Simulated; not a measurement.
**Rh: a changed input and its effect**

System: Rh (P6/mmm, 3 atoms in the cell).
Method of the first run: DFT, PBEsol, plane waves (420 eV) with PAW, scalar-relativistic, no spin polarisation.

Text and figures count atoms from 1; the logs count them from 0 in places.

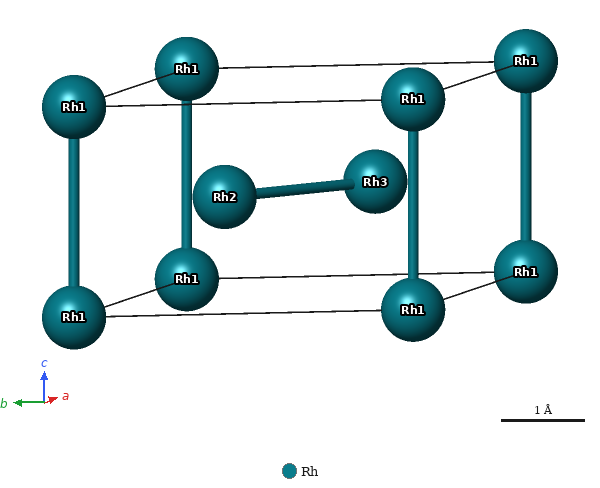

Fig. 1: The input geometry (ball-and-stick view of the cell of the calculation, seen at an oblique angle; atoms are numbered from 1 in the order of the input).

Input, the first run:
```yaml
crystal:
  lattice:
    - [4.1641266561, 0.0, 0.0]
    - [-2.0820633281, 3.6062394687, 0.0]
    - [0.0, 0.0, 2.5536767697]
  atoms:
    - { symbol: Rh, position: [0.0, 0.0, 0.0] }
    - { symbol: Rh, position: [0.3333333333, 0.6666666667, 0.5] }
    - { symbol: Rh, position: [0.6666666667, 0.3333333333, 0.5] }
hamiltonian:
  xc: pbesol
  pseudopotentials:
    kind: paw
    paw:
      Rh: "pseudopotentials/Rh.paw"
basis:
  ecutwfc: 420
  fft_grid_basis: typed
kpoints:
  mp_grid: { grid: [10, 10, 13], shift: [0, 0, 0] }
magnetization:
  spin_polarized: false
scf:
  occupations: { method: fermi_dirac, width: 0.1 }
  lower_state_search: "off"
output:
  stress: true
  write_density: true
  write_potential: true
  elf: true
  volumetric_format: npy
```

Hardware: 2 threads of an x86-64 CPU, shared host.

Output, shortened to warnings, some set-up lines, iterations and results (the first run):
```
Warning: [file] the record states the generating functional pbe (its physics header spells it `PBE`), which answers neither for hamiltonian.xc's functional nor for the pbesol family's — results may be inconsistent (PPs are generated against a specific XC)
Basis set: ecut = 420 eV, 747 PW (Γ)
Symmetry: 24 space group operations
k-points: 98 of 1300
Initial density: superposition of atomic densities (neutral atoms: chi_scale 0, normalization atom), corrected by the library's trained network
[...]
SCF iter   1: F=—  HF=-19015.326246 eV  |F-HF|=—  |Δ(HF+E_count)|=         —  Δρ=1.33e-2  dr2=3.94e-2  ethr=1.77e-3  ⟨swp⟩=5.3  Hψ=10971  notcnv=0
SCF iter   2: F=—  HF=-19015.321029 eV  |F-HF|=—  |Δ(HF+E_count)|=   5.22e-3  Δρ=6.95e-3  dr2=1.36e-2  ethr=7.73e-5  ⟨swp⟩=1.7  Hψ=4662  notcnv=0
SCF iter   3: F=—  HF=-19015.318283 eV  |F-HF|=—  |Δ(HF+E_count)|=   2.75e-3  Δρ=7.37e-4  dr2=2.04e-4  ethr=2.66e-5  ⟨swp⟩=2.0  Hψ=4233  notcnv=0
SCF iter   4: F=—  HF=-19015.318291 eV  |F-HF|=—  |Δ(HF+E_count)|=   7.68e-6  Δρ=4.78e-4  dr2=6.00e-5  ethr=4.01e-7  ⟨swp⟩=2.1  Hψ=4893  notcnv=0
SCF iter   5: F=—  HF=-19015.318280 eV  |F-HF|=—  |Δ(HF+E_count)|=   1.07e-5  Δρ=5.73e-5  dr2=4.86e-7  ethr=1.18e-7  ⟨swp⟩=2.4  Hψ=5116  notcnv=0
SCF iter   6: F=-19015.318280 eV  HF=-19015.318280 eV  |F-HF|=1.55e-8  |Δ(HF+E_count)|=   3.37e-8  Δρ=6.65e-6  dr2=1.77e-8  ethr=1.96e-10  ⟨swp⟩=8.8  Hψ=19812  notcnv=0
SCF 1 converged in 6 iterations: F = -19015.318280 eV  dr2 = 1.77e-8
SCF converged after 6 iterations
Free energy (F): -19015.318280 eV
Harris-Foulkes:  -19015.318280 eV  (|F-HF|=1.55e-8)
Internal energy: -19015.161448 eV  (E = F + TS)
E sigma→0 (E₀):  -19015.239864 eV
Entropy (-TS):   -0.156832 eV (-52.277 meV/atom)
Fermi energy:    24.466099 eV
--- Per-component energies (eV) ---
  E_band       = -164.163224
  E_kinetic    = 1730.708239
  E_local      = -4453.463358  (includes V_loc(G=0)·N_el)
  E_nonlocal   = 1071.615983
  E_hartree    = 1571.221014
  E_xc         = -665.356007
  E_vxc        = -838.604382  (∫ρ·V_xc dr)
  E_paw        = -10572.909579  (= ΣΔE_a)
  E_vpaw       = -816.865066  (= ΣTr[D̂ρ^β])
  E_aug_tail   = 0.002495  (compensation charges beyond the density's cutoff)
  E_ewald      = -7697.808835
  E_core_change = 0.828599  (= ΣΔE_core)
  E_smearing   = -0.156832  (= −TS)
  E_closure    = 0.000000  (closes the sum)
  Σ components = -19015.318280   (vs F -19015.318280, Δ=0.00e0)
--- Stress (GPa, compression-positive) ---
       29.263785      -0.000000       0.000000
       -0.000000      29.263785       0.000000
        0.000000       0.000000      25.852411
  P = ⅓ Tr σ = 28.1267 GPa (281.267 kbar)
```

For the second run the input was changed thus:
```diff
-    - [4.1641266561, 0.0, 0.0]
-    - [-2.0820633281, 3.6062394687, 0.0]
-    - [0.0, 0.0, 2.5536767697]
+    - [4.3927441251, 0.0, 0.0]
+    - [-2.1963720626, 3.8042280046, 0.0]
+    - [0.0, 0.0, 2.6938778654]
```

How does the second run compare with the first run?

With the same functional and potentials, the second run lies 24.1 meV per atom lower. The pressure goes from 28.13 to −17.33 GPa. The volume per atom goes from 12.78 to 15.01 Å³. The number of SCF iterations is the same. The plane waves at Γ go from 747 to 903.

Output, shortened to warnings, some set-up lines, iterations and results (the second run):
```
Warning: [file] the record states the generating functional pbe (its physics header spells it `PBE`), which answers neither for hamiltonian.xc's functional nor for the pbesol family's — results may be inconsistent (PPs are generated against a specific XC)
Basis set: ecut = 420 eV, 903 PW (Γ)
Symmetry: 24 space group operations
k-points: 98 of 1300
Initial density: superposition of atomic densities (neutral atoms: chi_scale 0, normalization atom), corrected by the library's trained network
[...]
SCF iter   1: F=—  HF=-19015.402563 eV  |F-HF|=—  |Δ(HF+E_count)|=         —  Δρ=1.30e-2  dr2=6.92e-2  ethr=1.77e-3  ⟨swp⟩=5.1  Hψ=10211  notcnv=0
SCF iter   2: F=—  HF=-19015.395706 eV  |F-HF|=—  |Δ(HF+E_count)|=   6.86e-3  Δρ=7.49e-3  dr2=2.96e-2  ethr=1.36e-4  ⟨swp⟩=1.0  Hψ=3822  notcnv=0
SCF iter   3: F=—  HF=-19015.390707 eV  |F-HF|=—  |Δ(HF+E_count)|=   5.00e-3  Δρ=7.43e-4  dr2=4.10e-4  ethr=5.80e-5  ⟨swp⟩=2.6  Hψ=4251  notcnv=0
SCF iter   4: F=—  HF=-19015.390715 eV  |F-HF|=—  |Δ(HF+E_count)|=   8.17e-6  Δρ=5.95e-4  dr2=9.20e-5  ethr=8.04e-7  ⟨swp⟩=2.5  Hψ=5240  notcnv=0
SCF iter   5: F=—  HF=-19015.390698 eV  |F-HF|=—  |Δ(HF+E_count)|=   1.75e-5  Δρ=5.69e-5  dr2=8.24e-7  ethr=1.80e-7  ⟨swp⟩=2.1  Hψ=5001  notcnv=0
SCF iter   6: F=-19015.390698 eV  HF=-19015.390698 eV  |F-HF|=6.28e-9  |Δ(HF+E_count)|=   1.87e-7  Δρ=7.94e-6  dr2=9.58e-9  ethr=1.96e-10  ⟨swp⟩=8.2  Hψ=19542  notcnv=0
SCF 1 converged in 6 iterations: F = -19015.390698 eV  dr2 = 9.58e-9
SCF converged after 6 iterations
Free energy (F): -19015.390698 eV
Harris-Foulkes:  -19015.390698 eV  (|F-HF|=6.28e-9)
Internal energy: -19015.187870 eV  (E = F + TS)
E sigma→0 (E₀):  -19015.289284 eV
Entropy (-TS):   -0.202828 eV (-67.609 meV/atom)
Fermi energy:    19.875471 eV
--- Per-component energies (eV) ---
  E_band       = -367.657982
  E_kinetic    = 1713.115111
  E_local      = -5038.704200  (includes V_loc(G=0)·N_el)
  E_nonlocal   = 1071.236613
  E_hartree    = 1765.826324
  E_xc         = -658.261582
  E_vxc        = -829.114338  (∫ρ·V_xc dr)
  E_paw        = -10572.049805  (= ΣΔE_a)
  E_vpaw       = -815.845637  (= ΣTr[D̂ρ^β])
  E_aug_tail   = 0.002524  (compensation charges beyond the density's cutoff)
  E_ewald      = -7297.181454
  E_core_change = 0.828599  (= ΣΔE_core)
  E_smearing   = -0.202828  (= −TS)
  E_closure    = -0.000000  (closes the sum)
  Σ components = -19015.390698   (vs F -19015.390698, Δ=0.00e0)
--- Stress (GPa, compression-positive) ---
      -17.502557       0.000000       0.000000
        0.000000     -17.502557       0.000000
        0.000000       0.000000     -16.980865
  P = ⅓ Tr σ = -17.3287 GPa (-173.287 kbar)
```

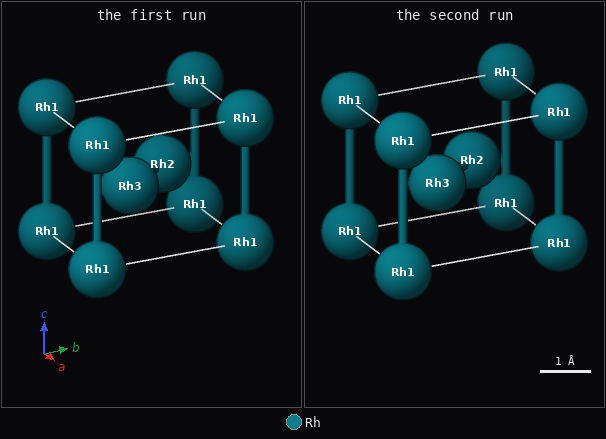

Fig. 2: The two input geometries at one scale (ball-and-stick view of the cell of the calculation, seen slightly off an axis). The atoms keep their places relative to the cell (all moves are under 0.005 Å). Cell: a = b 4.164 → 4.393 Å (+5.5 %), c 2.554 → 2.694 Å (+5.5 %). Volume +17.4 %. Among the contacts that change: Rh1–Rh1 2.554 → 2.694 Å, Rh2–Rh3 2.404 → 2.536 Å.

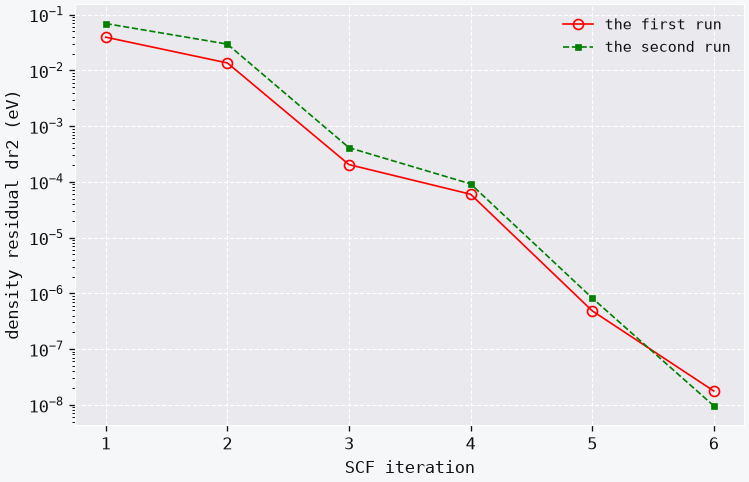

Fig. 3: Convergence of the two runs: density residual dr2 against the SCF iteration. The first run takes 6 iterations in all, and the second run takes 6.

The two runs side by side:

```tsv
quantity	the first run	the second run
outcome	converged	converged
free energy per atom (eV)	−6338.4394	−6338.4636
energy per atom, smearing taken to zero (eV)	−6338.4133	−6338.4298
pressure (GPa)	28.13	−17.33
volume per atom (Å³)	12.78	15.01
SCF iterations	6	6
irreducible k-points	98	98
plane waves at Γ	747	903
wall time (shared host)	2 s	2.4 s
```

For both runs: Warnings: the PAW datasets were made with another functional. For the first run: The cell is under a pressure of 28 GPa at this level, so it is not at its volume of zero pressure. For the second run: The cell is under a tension of 17.3 GPa at this level, so it is not at its volume of zero pressure.
